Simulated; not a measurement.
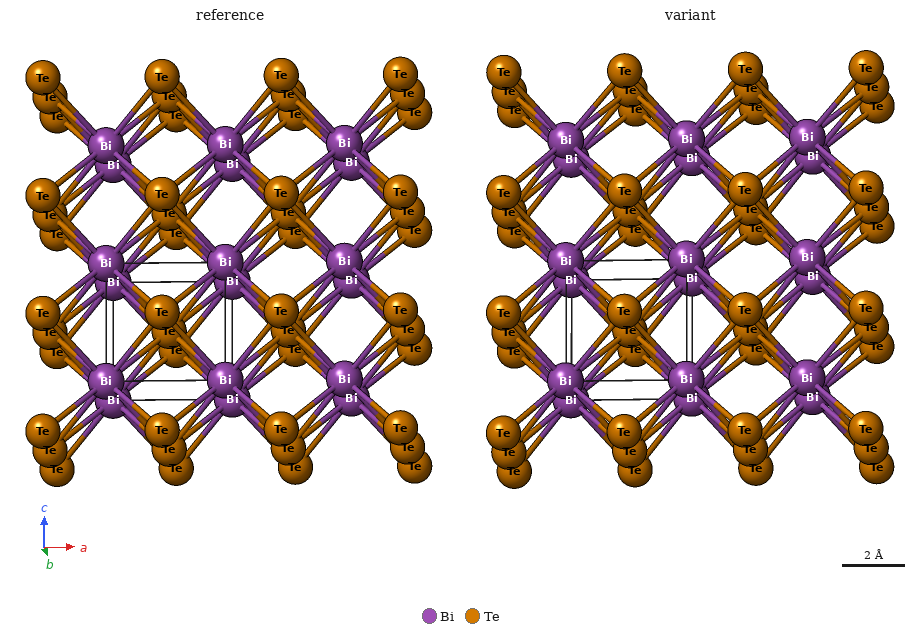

Left: solid BiTe (built on the CsCl type). Right: the same structure after one change, at the same scale. A ball-and-stick model of the cell of the calculation, repeated 2 × 1 × 2 with one cell outlined, seen from a free direction.

Level of theory: DFT PBE, scalar-relativistic, plane waves, PAW. Settings: plane-wave cutoff 420 eV; k-point mesh 10 × 10 × 10; occupations gaussian; smearing width 0.05 eV; no spin polarisation.

Question: Which change leads from the left to the right?

Answer: The cell is strained by +2.3 % along [3 −2 1], +2.0 % roughly along [−1 1 3], −0.9 % along [1 2 0] (volume +3.5 %) and atoms are displaced by 0.04 Å relative to the cell: Bi 0.04 Å roughly along [−1 −3 1], Te 0.04 Å roughly along [1 3 −1]. No relaxation follows.

Question: What does the change do?

Answer: Among the bonded contacts that change: Bi–Te 3.389 → 3.322 to 3.496 Å. The space group (tolerance 0.01 Å) goes from Pm-3m (No. 221) to P1 (No. 1). The energy rises by 6.8 meV per atom. Pressure: 0.0 GPa before, −1.5 GPa after. The principal stresses (compression positive) are −0.7 GPa roughly along b, −1.7 GPa along a, −2.1 GPa along c. The largest forces, 0.024 eV/Å, act on Bi and Te. Both are metals.

Of two timed runs behind this (PBE single point; inputs of 2 atoms), the shorter took 1.9 s of wall time and the longer 28 s, on 2 threads of Arm Neoverse V2. Launch command: `dft run input.yaml --threads 2 --pin off --max-ram 2662MiB --backend cpu --events-out ev --progress --plain --runs-dir out`. The hosts were shared with other jobs. The program was a development build.
